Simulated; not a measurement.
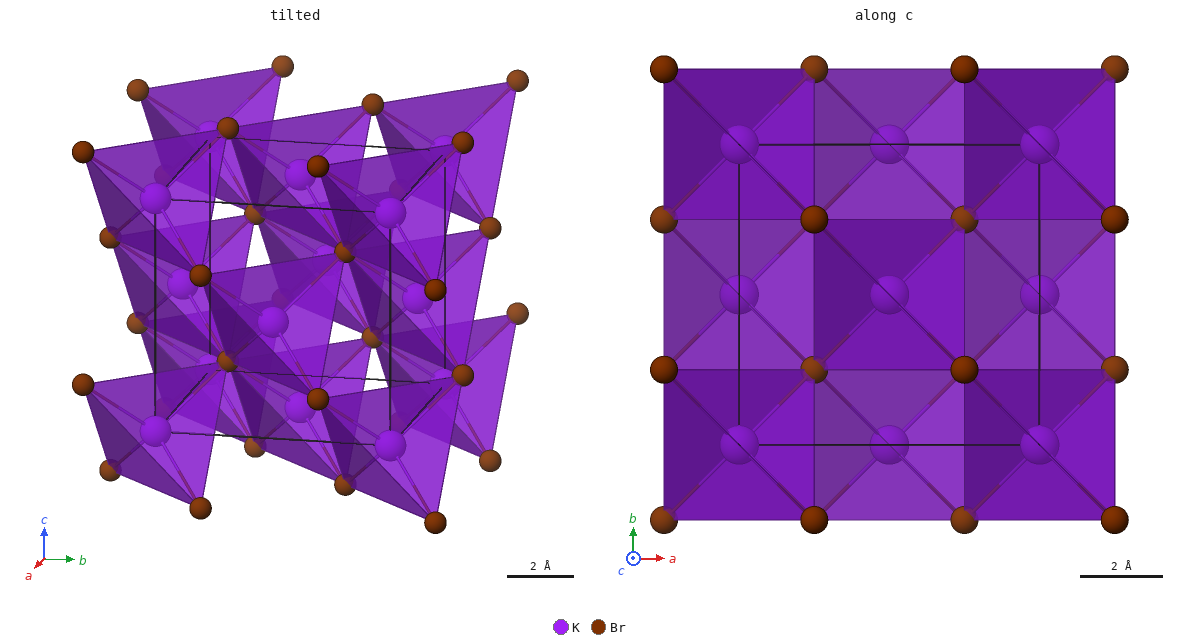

Polyhedral representation of a periodic structure, projected slightly off an axis and along the c axis. The box is the conventional unit cell; atoms on or close to its faces, edges and corners are drawn wherever they repeat. A few atoms beyond the faces are included.

KBr, zinc blende (sphalerite type), space group F-43m (No. 216), a = 7.377 Å, b = 7.377 Å, c = 7.377 Å, α = 90.00°, β = 90.00°, γ = 90.00°. The initial geometry was a structure type filled with these elements by a generator (whether the compound takes this form wasn't checked). Earlier steps of the study may have refined or changed the cell and positions. It went into a calculation with the program.

This one geometry was computed with an electronic-structure code (DFT, plane waves, PAW) at six levels of theory: PBE0, dielectric-dependent PBE0 (fraction 1/eps_inf of PBE), Hartree-Fock, r2SCAN, LDA and PBE with spin-orbit coupling. It was relaxed beforehand with r2SCAN.

Q: Which level gives the highest pressure at this volume, and what does that say about its equilibrium volume?

A: Highest: Hartree-Fock (1.1 GPa), which points to the largest equilibrium volume. Lowest, with the smallest volume: LDA (-1.0 GPa). Levels within 0.5 GPa of each other can't be told apart.

Q: How does the band gap change with the level of theory?

A: LDA: a gap of 3.98 eV, indirect; PBE with spin-orbit coupling: a gap of 4.14 eV, indirect; r2SCAN: a gap of 4.84 eV, indirect; PBE0: a gap of 6.12 eV, indirect; dielectric-dependent PBE0 (fraction 1/eps_inf of PBE): a gap of 7.93 eV, indirect; Hartree-Fock: a gap of 11.27 eV, indirect, though the smallest direct gap is only 7 meV larger.

Q: Collect the results in a table.

A:
| level | cutoff (eV) | k-mesh of the run's cell | gap (eV) | pressure (GPa) |
| --- | --- | --- | --- | --- |
| PBE0 | 420 | 4×4×4 | 6.12 | 0.1 |
| dielectric-dependent PBE0 (fraction 1/eps_inf of PBE) | 420 | 4×4×4 | 7.93 | 0.0 |
| Hartree-Fock | 420 | 4×4×4 | 11.27 | 1.1 |
| r2SCAN | 500 | 6×6×6 | 4.84 | 0.0 |
| LDA | 420 | 6×6×6 | 3.98 | -1.0 |
| PBE with spin-orbit coupling | 420 | 6×6×6 | 4.14 | 0.3 |

Gaps are taken on the k-mesh, the band path or extra points of each run.

Run times: 6 timed runs behind this (inputs of 2 atoms) took 2.6 to 69 s of wall time each (median 31 s), on 2 threads of Arm Neoverse N1. Of these: LDA single point, 2.6 s; r2SCAN single point, 6.6 s; PBE0 single point, 52 s. Launch command: `dft run input.yaml --threads 2 --pin off --max-ram 2211MiB --backend cpu --events-out ev --progress --plain --runs-dir out`. This isn't a like-for-like benchmark. The hosts were shared, and the program was a development build.
